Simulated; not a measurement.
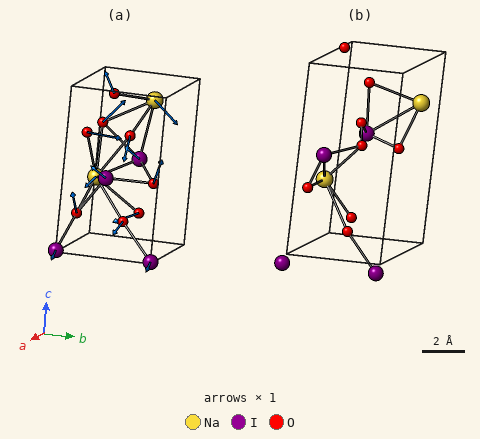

The structure of a crystal of NaIO$_{4}$ (built on the NdInCu4-216 type type) before (left) and after (right) a relaxation, at one scale. The blue arrows give the displacements (the part carried along by the change of the cell is left out), at their true length.

Style: ball-and-stick. Shown: the cell of the calculation, reduced to other axes, slightly off an axis. Lengths and directions refer to the drawn axes.

Case: shaken.

Computed with an electronic-structure code, DFT, PBEsol, plane waves, PAW.

The input:
```yaml
crystal:
  lattice:
    - [0.0686402817, 6.5593076707, 6.6124353631]
    - [3.2841533212, 0.05350035, 3.2870374723]
    - [3.3264593778, 3.3027796827, 0.0111942935]
  atoms:
    - { symbol: Na, position: [0.1261089113, 0.2573860505, 0.249754572] }
    - { symbol: I, position: [-0.0086901118, 0.0198362637, -0.0138626827] }
    - { symbol: O, position: [0.2991629229, 0.5880895674, 0.6620614175] }
    - { symbol: O, position: [0.3115113893, 0.6218000658, 0.14317017] }
    - { symbol: O, position: [0.3199443149, 0.1610526621, 0.5935079267] }
    - { symbol: O, position: [0.0567038257, 0.6085204303, 0.6838071938] }
    - { symbol: Na, position: [0.627207375, 0.2242553055, 0.2437121181] }
    - { symbol: I, position: [0.5236299071, -0.070096606, -0.0051031429] }
    - { symbol: O, position: [0.8027931791, 0.6230566005, 0.6331846534] }
    - { symbol: O, position: [0.8263006257, 0.5772877435, 0.1400006486] }
    - { symbol: O, position: [0.8214737062, 0.1027972926, 0.6222371143] }
    - { symbol: O, position: [0.576533479, 0.6531686437, 0.5857218665] }
kpoints:
  mp_grid: { grid: [6, 6, 6] }
hamiltonian:
  xc: pbesol
scf:
  occupations: { method: fermi_dirac, width: 0.05 }
relax:
  f_tol: 0.01
  cell: {}
  max_steps: 120
output:
  write_density: true
  write_potential: true
  elf: true
  volumetric_format: npy
```

**Summarise the run.**

The run was cut off at its time limit before the relaxation converged, so the last structure is only a point on the way. The atom that moves furthest relative to the cell is O5 (1.84 Å roughly along +b). Largest moves by element: O 1.84 Å, Na 1.65 Å, I 0.99 Å. The drawn cell changes as follows: a 4.614 → 5.072 Å (+9.9 %), b 4.647 → 4.708 Å (+1.3 %), c 7.983 → 9.218 Å (+15.5 %), α 91.1° → 89.0°, β 105.9° → 106.1°, γ 119.2° → 128.5°; the volume changes by +14.6 %. Near-neighbour distances that change, for instance: O4–Na7 2.680 → 5.219 Å, Na7–O12 2.814 → 5.117 Å, Na1–O6 2.516 → 4.745 Å, Na1–O9 2.755 → 4.941 Å. New near contacts form: I2–O4 (2.83 → 1.90 Å), O6–O11 (2.22 → 1.28 Å). Near contacts open: Na1–I2 (2.95 → 4.36 Å), Na1–O3 (2.80 → 4.29 Å), Na1–O6 (2.52 → 4.75 Å). Among the angles between lasting bonds that change: Na7–O12–I8 69.8° → 126.4°, Na7–I8–O12 153.3° → 102.7°, Na7–O9–Na7 120.1° → 165.9°. The space group stays P1 (No. 1). The energy falls by 1298 meV per atom in 27 accepted moves (30 points after the start). Largest force component: 1 eV/Å at the start, 0.69 eV/Å at the end. Pressure: −1.03 GPa at the start and −0.09 GPa at the end. The line search rejected the trial steps at points 7, 15, 23 of the run, counted from 0. Cost: 19 min on 1 × NVIDIA H100 80GB HBM3 with 2 threads of AMD EPYC 7R13 Processor (Zen 3), on a shared host, peak memory 1.4 GiB.
